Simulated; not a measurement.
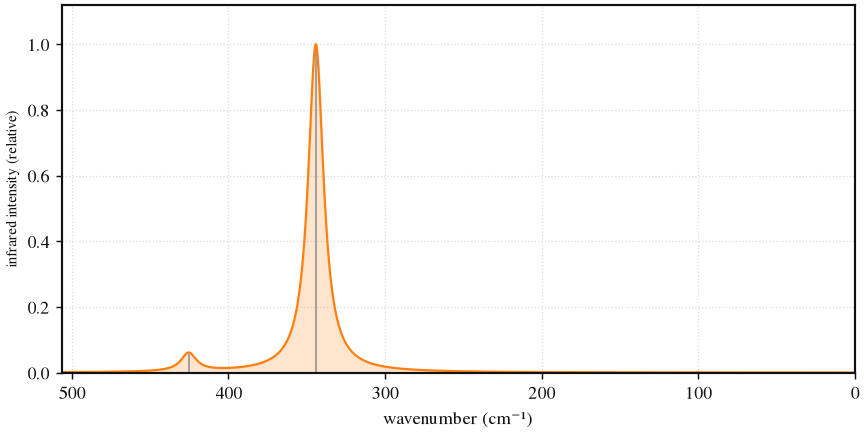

Calculation: infrared-active and silent optical phonons at the zone centre of an insulator with atoms at rest in the given cell, intensity summed over the level, zero macroscopic field, imaginary frequencies are negative; PAW. Level: PBE, no spin polarisation.

- wave cutoff: 420 eV
- k mesh: 12×12×2
- occupations: fixed
- pressure: 0 GPa

The given structure:
```
W S
1.0
     3.18773    0.00000    0.00000
    -1.59386    2.76065    0.00000
     0.00000    0.00000   14.88016
W S
2 4
Direct
  0.33333 0.66667 0.24999
  0.66667 0.33333 0.75001
  0.33333 0.66667 0.64442
  0.66667 0.33333 0.14441
  0.33333 0.66667 0.85559
  0.66667 0.33333 0.35558
```

**Figure.** Infrared spectrum of the zone-centre phonons for WS₂, space group P6_3/mmc (No. 194) (cell built by us, not taken from a database). Lines are broadened by Lorentzians of 12 cm⁻¹ full width; the spectrum is scaled to its strongest line. These are zero-field (TO) frequencies; inactive modes don't show.

The strongest infrared line is at 344.2 cm⁻¹, and no other reaches 6 % of it.

Keep in mind: structure snapped to symmetry.

Input file:
```
crystal:
  lattice:
    - [3.1877286641, 0.0, 0.0]
    - [-1.5938643321, 2.7606540035, 0.0]
    - [0.0, 0.0, 14.8801620798]
  atoms:
    - { symbol: W, position: [0.3333333333, 0.6666666667, 0.2499910108] }
    - { symbol: W, position: [0.6666666667, 0.3333333333, 0.7500089892] }
    - { symbol: S, position: [0.3333333333, 0.6666666667, 0.644424987] }
    - { symbol: S, position: [0.6666666667, 0.3333333333, 0.1444074542] }
    - { symbol: S, position: [0.3333333333, 0.6666666667, 0.8555925458] }
    - { symbol: S, position: [0.6666666667, 0.3333333333, 0.355575013] }
basis:
  ecutwfc: 420
kpoints:
  mp_grid: { grid: [12, 12, 2] }
hamiltonian:
  xc: pbe
scf:
  occupations: { method: fixed }
output:
  eigenvalues: true
phonons:
  method: dfpt
  dielectric: true
  rigid_motions: translations
  eigenvectors: true
```

Command:
```bash
dft run input.yaml --threads 1 --pin off --max-ram 2560MiB --backend cpu --events-out ev --progress --plain --runs-dir out
```

Timing: the PBE phonon run behind this took 11 min on one thread of Intel Xeon at 2.5 GHz (Skylake/Cascade Lake), with a peak memory of 1.7 GiB. The host was shared with other jobs. The program was a development build.
